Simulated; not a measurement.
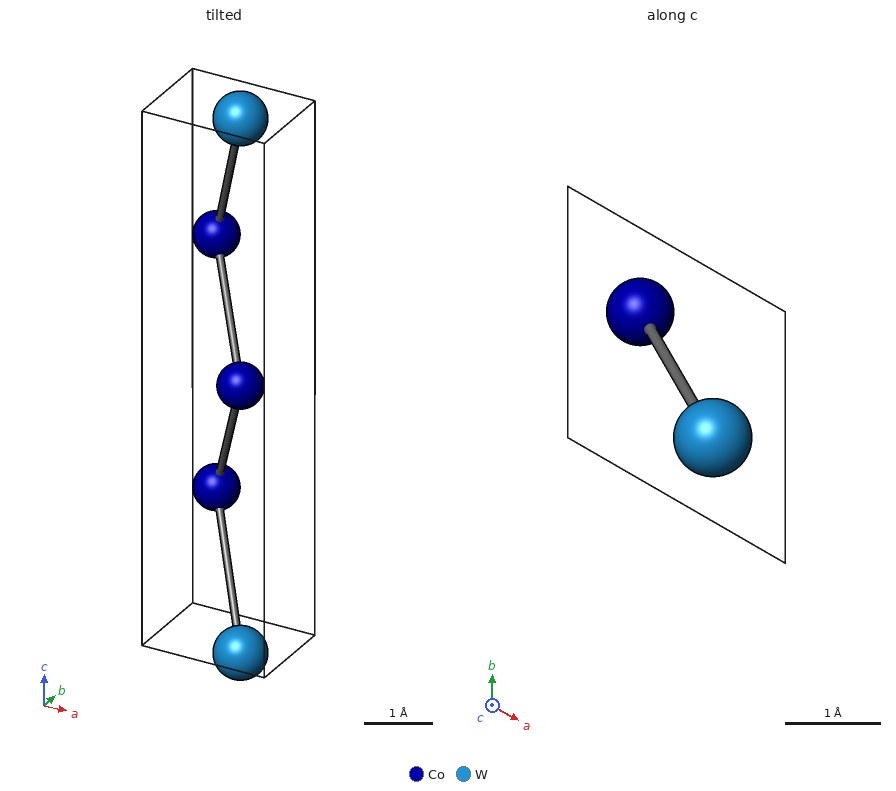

Shown here is a ball-and-stick view of the crystal, taken slightly off an axis and along the c axis. Lines trace the edges of the conventional unit cell. Cell: a = 2.65 Å, b = 2.65 Å, c = 8.21 Å, α = 90.00°, β = 90.00°, γ = 120.00°.

Starting structure: a structure type filled with these elements by a generator (whether the compound takes this form wasn't checked). Earlier steps of the study may have refined or changed the cell and positions. An electronic-structure calculation with the program was run on it.

**Give a description of the structure.**

The structure is one of Co₃W. Space group: P-6m2 (No. 187). Lattice: primitive hexagonal. Content of the cell: 3 Co, 1 W (Z = 1). W is linked to six Co and six W in an anticuboctahedral arrangement (about 2.6 Å to Co, 2.6 Å to W). Co takes two kinds of site: 2h with nine Co and three W in a distorted anticuboctahedral arrangement (about 2.5 to 2.6 Å to Co, 2.6 Å to W); 1f with twelve Co in a distorted anticuboctahedral arrangement at about 2.5 to 2.6 Å. The bonds build a three-dimensional framework.

Method used: DFT PBE, scalar-relativistic, plane waves, PAW. It ran with a kinetic-energy cutoff of 420 eV, k-point mesh 18×18×6, Gaussian smearing of 0.1 eV, collinear spins.

**Which atoms carry magnetic moments in this run, and how do they order?**

The state reached is ferromagnetic. Sizes: Co 1.3 to 1.8 μB; net moment 4.0 μB in the run's cell of 4 atoms.

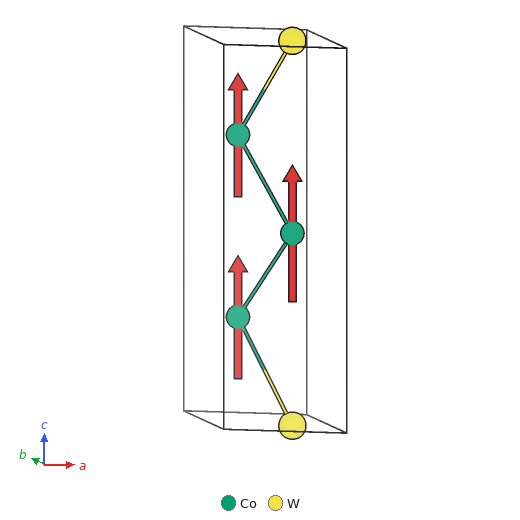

Site moments above 0.25 μB as arrows, small induced ones on non-metal atoms left out (red along the largest or up, blue against, purple across). The run's cell of 4 atoms is drawn.

**Is the electronic structure metallic or gapped?**

No gap: in this calculation bands cross the Fermi level.

**What charge does Bader's analysis assign to each element?**

Co -0.11 to +0.01 e; W +0.21 e.

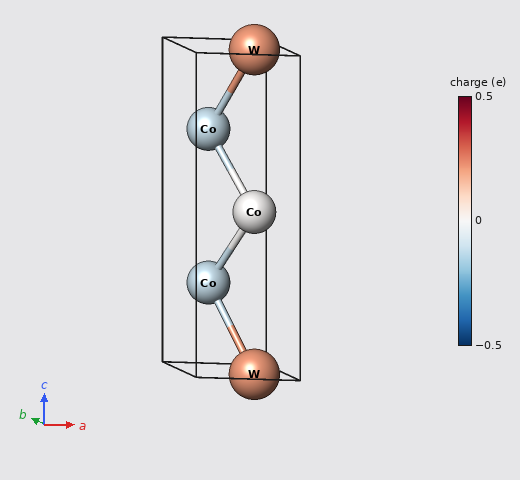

The atoms coloured by those charges. The run's cell of 4 atoms is drawn.

**Is the structure in equilibrium?**

Yes. All forces vanish to within 0.01 eV/Å. The pressure is 0.0 GPa, close to zero.
